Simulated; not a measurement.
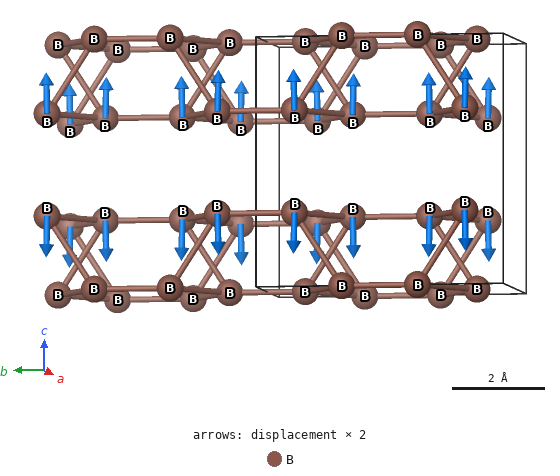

This is a relaxation of a crystal of B (a generated structure, set up in Cmmm). The starting structure is drawn; blue arrows show the displacements (the part carried along by the change of the cell is left out), 2 times their true length.

The picture is a ball-and-stick view of the conventional cell (2 times the calculation's cell), repeated 1 × 2 × 1 with one cell outlined, seen from a free direction. Lengths and directions refer to the drawn axes.

The calculation used DFT PBE, scalar-relativistic, plane waves, PAW.

Input
```yaml
crystal:
  lattice:
    - [1.4374050645, -2.7370706962, 0.0]
    - [1.4374050645, 2.7370706962, 0.0]
    - [0.0, 0.0, 5.4663348331]
  atoms:
    - { symbol: B, position: [0.155414825, 0.844585175, 0.7049097508] }
    - { symbol: B, position: [0.844585175, 0.155414825, 0.7049097508] }
    - { symbol: B, position: [0.844585175, 0.155414825, 0.2950902492] }
    - { symbol: B, position: [0.155414825, 0.844585175, 0.2950902492] }
    - { symbol: B, position: [0.3467397086, 0.6532602914, 0.0] }
    - { symbol: B, position: [0.6532602914, 0.3467397086, 0.0] }
basis:
  ecutwfc: 420
kpoints:
  mp_grid: { grid: [14, 14, 8] }
hamiltonian:
  xc: pbe
scf:
  occupations: { method: gaussian, width: 0.1 }
output:
  forces: true
  stress: true
  eigenvalues: true
relax:
  adjacent_minimum: "off"
  f_tol: 0.01
  max_steps: 80
  cell: { stress_tol: 0.05 }
```

Launched with:
```bash
dft run input.yaml --threads 1 --pin off --max-ram 2560MiB --backend cpu --events-out ev --progress --plain --runs-dir out
```

**Describe the change and its energy.**

The largest moves relative to the cell, 0.45 Å, are those of B1, B2, B3 and B4. B3 goes along −c. The drawn cell changes as follows: a 2.875 → 2.797 Å (−2.7 %), b 5.474 → 5.499 Å (+0.5 %), c 5.466 → 6.913 Å (+26.5 %); the volume changes by +23.6 %. Some distances before and after: B1–B4 2.240 → 3.740 Å, B5–B6 1.785 → 1.761 Å, B1–B2 1.772 → 1.755 Å, B1–B2 (another image) 1.702 → 1.688 Å. Bond angles that change, for instance: B3–B4–B3 108.5° → 105.6°, B6–B5–B6 107.2° → 105.2°. The space group stays Cmmm (No. 65). After 19 accepted moves (25 points after the start) the energy has fallen by 30.4 meV per atom. The largest force component goes from 0.051 to 0.00058 eV/Å. The pressure goes from 0.29 to 0.01 GPa. The line search rejected the trial steps at points 5, 14 of the run, counted from 0. The SCF was repeated 4 times at an unchanged geometry on a basis and grid sized afresh for the cell, which shifted the energy by 5.2 meV per atom at most. The run took 5.7 min on 1 thread of Arm Neoverse V1, on a shared host, peak memory 0.48 GiB.
